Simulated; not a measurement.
**Single-point calculation of Ni (part 2 of 2)**

The same run, continued: Ni (7 atoms in the cell); DFT, PBEsol, plane waves, PAW, Ueff = -5 eV on Ni d, spin-polarised; cutoff 420 eV, 18×18×3 k-mesh, Gaussian smearing of 0.1 eV, collinear spins. The structure was built on a prototype by a generator; it need not be a known phase. Some settings of this run were made unusual or wrong on purpose.

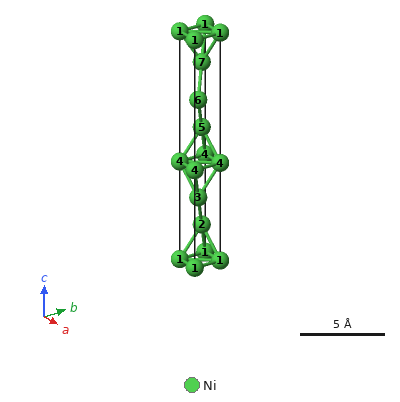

**Figure 1.** The structure as given in the input (ball-and-stick view of the cell of the calculation, seen slightly off an axis; atoms are numbered from 1 in the order of the input).

```
WARN: the starting moments were not kept: the SCF closed with an absolute magnetisation of 1.2e-5 μB, where they sum to 5.04 μB in size (7 sites). That is at most 0.1 of that sum. Measured as dr2_m measures the in/out step, that magnetisation stands 7.2e-11 eV from none, at or under the dr2_threshold of 1.0e-7 eV: it is no larger than a step whose dr2_m would equal this threshold. The system may hold no moment; this SCF shows only that its start led to no more than that. To try another start: raise the starting moments (crystal.atoms[].spin, magnetization.per_species, magnetization.initial_magnetization, or on a non-collinear deck that types none of these the spinor_matrix: blocks that start its atoms; where the total moment is fixed, keep their sum and leave initial_magnetization as it is; typed ones take the place of any that the run laid by itself, positive ones on a crystal's lanthanoids without a Hubbard term where scf.initial_density.shell_occupations: [] is typed) or, if the notice of its spin-set hold's release reads "site moments contracting" or "site moments show no strong build", lengthen the hold (scf.mixing.spin_hold: { on: { confirm: 4 } }). Each may lead to a state that holds a moment. A second SCF, from the converged charge density, with the starting moments and any scf.initial_density.shell_occupations laid on it anew, would have followed, and was not run: the deck does not ask for one (magnetization.retry_lost_moments is false, the default). To let it run, set magnetization.retry_lost_moments: true and run the deck again, where that key's refused combinations let it; where memory then withholds it, that run's warning says so.
SCF converged after 33 iterations
Magnetization: 0.0000 μB (63.0000 up, 63.0000 down)
Absolute magnetization: 0.0000 μB (∫|ρ↑−ρ↓|, with the PAW one-centre terms)
Spin contamination: 0.0000 ħ² per cell (⟨S²⟩ above its minimum at these occupations)
Per-site moments (μB) at R_I (Å): [(2.218159136246296e-6, 1.009340044187963), (1.62530460099399e-6, 1.009340044187963), (1.0351712227085872e-6, 1.009340044187963), (1.0351712223846407e-6, 1.009340044187963), (1.6253046010508681e-6, 1.009340044187963), (2.2181591361819234e-6, 1.009340044187963), (2.5015162469057077e-6, 1.009340044187963)]
Free energy (F): -40653.541693 eV
Harris-Foulkes:  -40653.541693 eV  (|F-HF|=1.39e-8)
Internal energy: -40653.386014 eV  (E = F + TS)
E sigma→0 (E₀):  -40653.463853 eV
Entropy (-TS):   -0.155680 eV (-22.240 meV/atom)
Fermi energy:    20.011990 eV
--- Per-component energies (eV) ---
  E_band       = -1843.395570
  E_kinetic    = 1966.063214
  E_local      = -23373.158505  (includes V_loc(G=0)·N_el)
  E_nonlocal   = 4400.765299
  E_hartree    = 9701.911369
  E_xc         = -597.672521
  E_vxc        = -773.666821  (∫ρ·V_xc dr)
  E_hubbard    = -20.081190  (on-site DFT+U / exact-exchange correction)
  E_vhub       = 111.647225  (the Hubbard potential's part of the band-sum identity)
  E_paw        = -11117.349548  (= ΣΔE_a)
  E_vpaw       = -3578.872049  (= ΣTr[D̂ρ^β])
  E_aug_tail   = 0.003391  (compensation charges beyond the density's cutoff)
  E_ewald      = -21615.248543
  E_core_change = 1.381022  (= ΣΔE_core)
  E_smearing   = -0.155680  (= −TS)
  E_closure    = -0.000000  (closes the sum)
  Σ components = -40653.541693   (vs F -40653.541693, Δ=0.00e0)
--- Forces (eV/Å), atoms counted from 1 ---
  atom   1  Ni     0.00000000     0.00000000    -0.00835981
  atom   2  Ni    -0.00000000    -0.00000000    -0.00491274
  atom   3  Ni    -0.00000000    -0.00000000    -0.00487352
  atom   4  Ni     0.00000000     0.00000000     0.00487352
  atom   5  Ni     0.00000000     0.00000000     0.00491274
  atom   6  Ni     0.00000000    -0.00000000     0.00835981
  atom   7  Ni     0.00000000     0.00000000     0.00000000
  max |Σ_I F_I| component: 3.32e-18 eV/Å
--- Stress (GPa, compression-positive) ---
        2.296014       0.000000       0.000000
        0.000000       2.296014      -0.000000
        0.000000       0.000000       1.850140
  P = ⅓ Tr σ = 2.1474 GPa (21.474 kbar)
--- Band table (eV; the first three rows and the last of 202) ---
  k-point 0 ↑: bands = ["-84.7413", "-84.7331", "-84.7315", "-84.7139", "-84.7133", "-84.6972", "-84.6948", "-45.3405", "-45.3308", "-45.2502", "-45.2476", "-45.1425", "-45.1392", "-45.1343", "-45.1343", "-45.1328", "-45.1328", "-45.1219", "-45.1219", "-45.1201", "-45.1201", "-45.1065", "-45.1065", "-45.1047", "-45.1047", "-45.0987", "-45.0987", "-45.0921", "9.5596", "10.3689", "10.3738", "12.5692", "12.5758", "14.8207", "14.8236", "17.5748", "17.5751", "17.8460", "17.8490", "18.0413", "18.0644", "18.0644", "18.1201", "18.1201", "18.1290", "18.1290", "18.1447", "18.1586", "18.1867", "18.1867", "18.2289", "18.2289", "18.2847", "18.2847", "18.3185", "18.3185", "19.1943", "19.1943", "19.2843", "19.2843", "19.3446", "19.3446", "19.5283", "19.5283", "19.6479", "19.6479", "19.9308", "19.9308", "19.9647", "19.9647", "26.2141", "26.2536", "31.9516", "31.9767", "39.1884", "39.1904", "41.6350", "41.7564", "42.3515"]
  k-point 1 ↑: bands = ["-84.7408", "-84.7360", "-84.7270", "-84.7203", "-84.7070", "-84.7005", "-84.6933", "-45.3477", "-45.3136", "-45.2841", "-45.2110", "-45.1739", "-45.1353", "-45.1353", "-45.1305", "-45.1305", "-45.1260", "-45.1260", "-45.1156", "-45.1156", "-45.1151", "-45.1103", "-45.1103", "-45.1018", "-45.1018", "-45.0994", "-45.0994", "-45.0975", "9.6512", "9.9245", "10.9793", "11.7259", "13.4504", "14.2451", "15.1136", "17.6145", "17.6299", "17.7335", "17.8070", "17.9484", "18.0172", "18.0820", "18.0820", "18.0971", "18.0971", "18.1343", "18.1343", "18.1740", "18.1740", "18.2373", "18.2373", "18.2869", "18.2869", "18.3220", "18.3220", "18.4559", "19.1821", "19.1821", "19.3087", "19.3087", "19.3440", "19.3440", "19.4776", "19.4776", "19.7284", "19.7284", "19.8493", "19.8493", "20.0036", "20.0036", "25.3068", "27.8130", "29.7734", "34.3046", "36.7400", "41.3972", "41.5779", "41.9308", "42.1856"]
  k-point 2 ↑: bands = ["-84.7402", "-84.7321", "-84.7305", "-84.7131", "-84.7126", "-84.6968", "-84.6944", "-45.3382", "-45.3285", "-45.2502", "-45.2476", "-45.1456", "-45.1428", "-45.1401", "-45.1379", "-45.1364", "-45.1343", "-45.1275", "-45.1244", "-45.1238", "-45.1207", "-45.1102", "-45.1084", "-45.1076", "-45.1052", "-45.1048", "-45.0998", "-45.0930", "9.6711", "10.4772", "10.4820", "12.6688", "12.6754", "14.9067", "14.9091", "17.5246", "17.5387", "17.8050", "17.8192", "17.9744", "17.9943", "18.0534", "18.0571", "18.0945", "18.0973", "18.1386", "18.1649", "18.1751", "18.2120", "18.2261", "18.2453", "18.2667", "18.2838", "18.3205", "18.3308", "18.3618", "19.1537", "19.1592", "19.2202", "19.2285", "19.3676", "19.3770", "19.5281", "19.5743", "19.6618", "19.7023", "19.9250", "19.9792", "20.1069", "20.1583", "26.2564", "26.2951", "32.0303", "32.0546", "39.2597", "39.2659", "40.7907", "40.9734", "41.4440"]
  k-point 100 ↓: bands = ["-84.6912", "-84.6912", "-84.6876", "-84.6861", "-84.6860", "-84.6835", "-84.6835", "-45.2974", "-45.2942", "-45.2942", "-45.2864", "-45.2864", "-45.2823", "-45.2696", "-45.2650", "-45.2650", "-45.2504", "-45.2504", "-45.2450", "-45.2304", "-45.2304", "-45.1790", "-45.1686", "-45.1686", "-45.1605", "-45.1575", "-45.1575", "-45.1481", "16.5880", "16.5968", "16.5968", "16.6511", "16.6700", "16.6700", "16.8130", "16.8289", "16.8289", "16.9220", "16.9220", "16.9250", "16.9822", "16.9822", "17.5922", "17.5922", "17.5944", "17.7238", "17.7238", "17.7628", "17.8742", "18.8504", "18.8504", "19.1644", "19.1644", "19.1651", "19.3625", "19.3625", "19.7256", "19.7860", "19.7860", "19.7930", "19.8868", "19.8868", "19.9045", "23.9337", "23.9337", "24.0971", "24.1067", "24.1067", "24.4212", "24.6044", "25.2266", "25.2266", "26.2466", "26.2466", "26.2740", "27.6892", "27.6892", "28.9896", "29.9940"]
Occupation matrices written to [file]
```

The run was set up as follows.

The input:
```yaml
crystal:
  lattice:
    - [2.4468849556, 0.0, 0.0]
    - [-1.2234424778, 2.1190645317, 0.0]
    - [0.0, 0.0, 14.0230248489]
  atoms:
    - { symbol: Ni, position: [0.0, 0.0, 0.000153039], spin: 0.72 }
    - { symbol: Ni, position: [0.3333333333, 0.6666666667, 0.1433213748], spin: 0.72 }
    - { symbol: Ni, position: [0.6666666667, 0.3333333333, 0.2857948527], spin: 0.72 }
    - { symbol: Ni, position: [0.0, 0.0, 0.4284908615], spin: 0.72 }
    - { symbol: Ni, position: [0.3333333333, 0.6666666667, 0.5709643395], spin: 0.72 }
    - { symbol: Ni, position: [0.6666666667, 0.3333333333, 0.7141326753], spin: 0.72 }
    - { symbol: Ni, position: [0.3333333333, 0.6666666667, 0.8571428571], spin: 0.72 }
basis:
  ecutwfc: 420
kpoints:
  mp_grid: { grid: [18, 18, 3] }
hamiltonian:
  xc: pbesol
  hubbard: { sites: [{ species: Ni, l: d, u_eff: -5.0 }] }
scf:
  occupations: { method: gaussian, width: 0.1 }
  max_iter: 80
output:
  forces: true
  eigenvalues: true
  stress: true
magnetization:
  spin_polarized: true
```

Launched with:
```bash
dft run input.yaml --threads 2 --pin off --max-ram 5120MiB --backend cpu --events-out ev --progress --plain --runs-dir out
```

What the run reported:

- outcome: converged
- space group (tolerance 0.01 Å): P-3m1 (164)
- electrons treated: 126
- free energy: −40653.5417 eV
- Fermi energy: 20.012 eV
- gap on the k-point mesh: none (metallic)
- net moment of the cell: 0.00 μB
- integrated absolute moment: 0.00 μB
- pressure: 2.15 GPa
- largest force (length of the vector): 0.008 eV/Å
- hardware: 2 threads of AMD EPYC (Zen 3), 189 GiB of memory available, shared host
- wall time: 2.5 min (CPU time 4.7 min)
- peak memory: 1.2 GiB

This input holds a deliberate fault: an enormous or negative U (`hamiltonian.hubbard`). Such a U lies far outside the physical range. The run converged all the same; its numbers are those of the faulty input and shouldn't be used. The program warns: starting moments were lost or changed.
